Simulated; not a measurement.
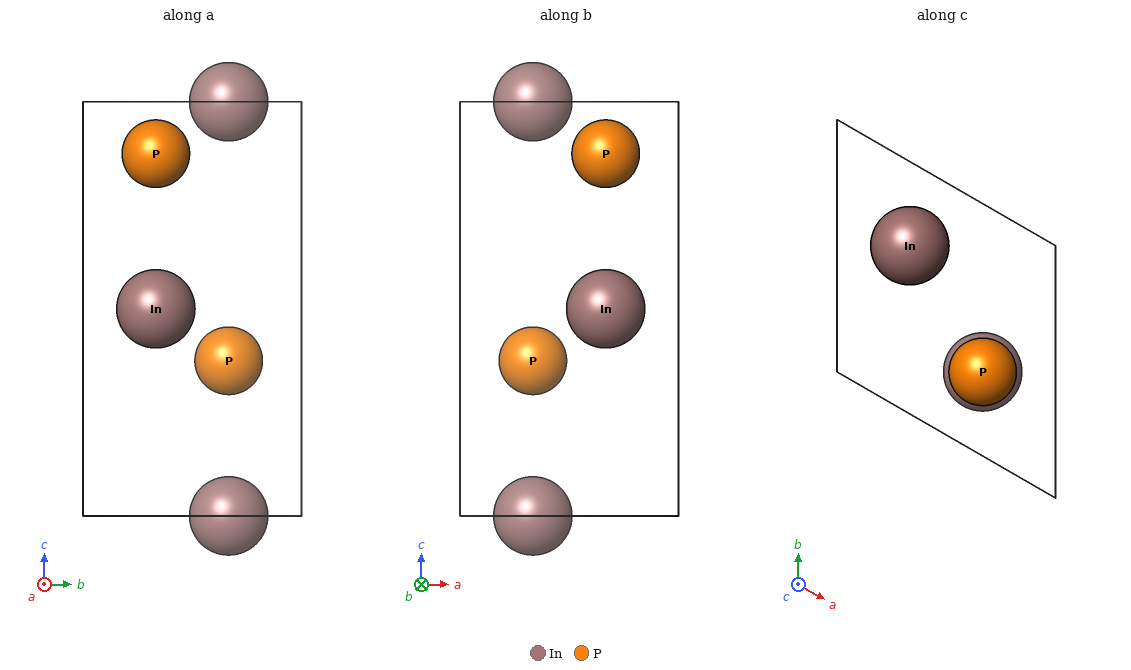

We look at a spheres-only model of the crystal along the a axis, along the b axis and along the c axis. The conventional unit cell is outlined; an atom on or near a face, edge or corner is repeated at each equivalent position.

Lattice parameters: a = 4.170 Å, b = 4.170 Å, c = 6.845 Å, α = 90.00°, β = 90.00°, γ = 120.00°.

Q: Write down what is shown as a table of Wyckoff sites.

A: Space group P6_3mc (No. 186).
| atom | site | x | y | z |
| --- | --- | --- | --- | --- |
| In | 2b | 0.3333 | 0.6667 | 0.0002 |
| P | 2b | 0.3333 | 0.6667 | 0.3748 |

It derives from a structure type filled with these elements by a generator (whether the compound takes this form wasn't checked). Relaxation method: unnamed code, DFT, r2SCAN, plane waves, PAW.

Timing: the r2SCAN relaxation behind this (4 atoms in its input) took 28 s on 2 threads of Arm Neoverse V1, with a peak memory of 0.58 GiB. The host was shared, so the time is rough. The program was a development build.
